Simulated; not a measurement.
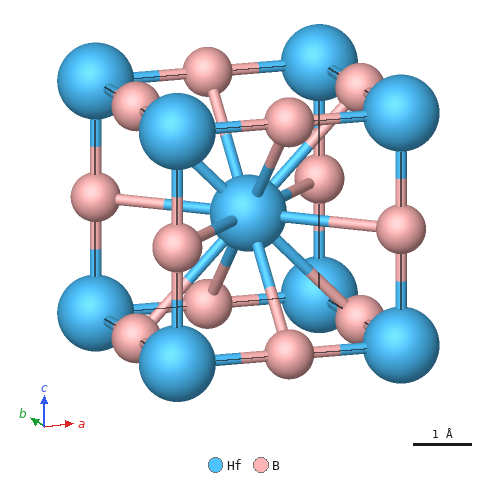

Figure: ball-and-stick view slightly off an axis. One conventional unit cell is framed, with atoms on its boundary repeated. Cell: a = 4.17 Å, b = 4.17 Å, c = 4.17 Å, α = 90.00°, β = 90.00°, γ = 90.00°.

The starting point was a random cell made by a generator, so it need not be a real form of the compound. Earlier steps of the study may have refined or changed the cell and positions. A calculation with the program used it as input.

Q: Caption:

A: Its composition is Hf2B3. It is primitive cubic, space group Pm-3m (No. 221). Counting shared atoms by their share gives 2 Hf, 3 B, or 5 atoms. The B atoms are each bonded to six Hf in a distorted octahedral arrangement at about 2.1 to 3.0 Å. Hf takes two kinds of site: 1a with six B in an octahedral arrangement at about 2.1 Å; 1b with twelve B in a cuboctahedral arrangement at about 3.0 Å. Some metal-metal contacts may not be counted. The bonds build a three-dimensional framework.

Level of theory and settings: DFT PBE, scalar-relativistic, plane waves, PAW, a kinetic-energy cutoff of 420 eV, a 10×10×10 sampling of the Brillouin zone, Gaussian smearing of 0.1 eV, no spin polarisation.

Q: Classify it as metallic or gapped, with the value.

A: No gap: in this calculation bands cross the Fermi level.

Q: How are the electrons shared out in a Bader analysis?

A: Hf +0.83 to +1.87 e; B -0.90 e.

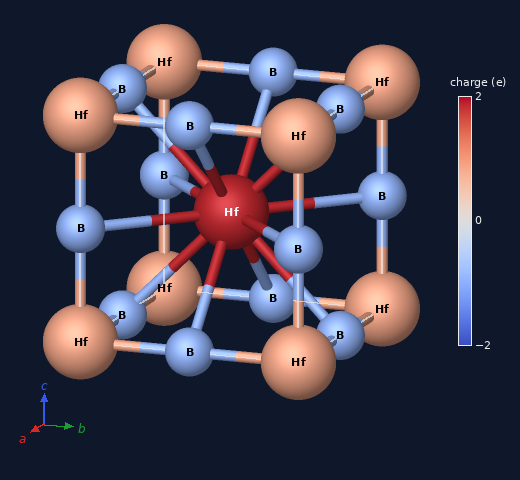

The atoms coloured by those charges. The run's cell of 5 atoms is drawn.

Q: Is this an equilibrium geometry for the method given?

A: Yes. All forces vanish to within 0.01 eV/Å. The pressure is 0.0 GPa, close to zero.

Cost: the PBE single point behind this (5 atoms in its input) needed 65 s of wall time on one thread of Intel Xeon Platinum 8375C (Ice Lake), with a peak memory of 0.55 GiB. The command was `dft run input.yaml --threads 1 --pin off --max-ram 2048MiB --backend cpu --events-out ev --progress --plain --runs-dir out`. The host was shared, so the time is rough. The program was a development build.
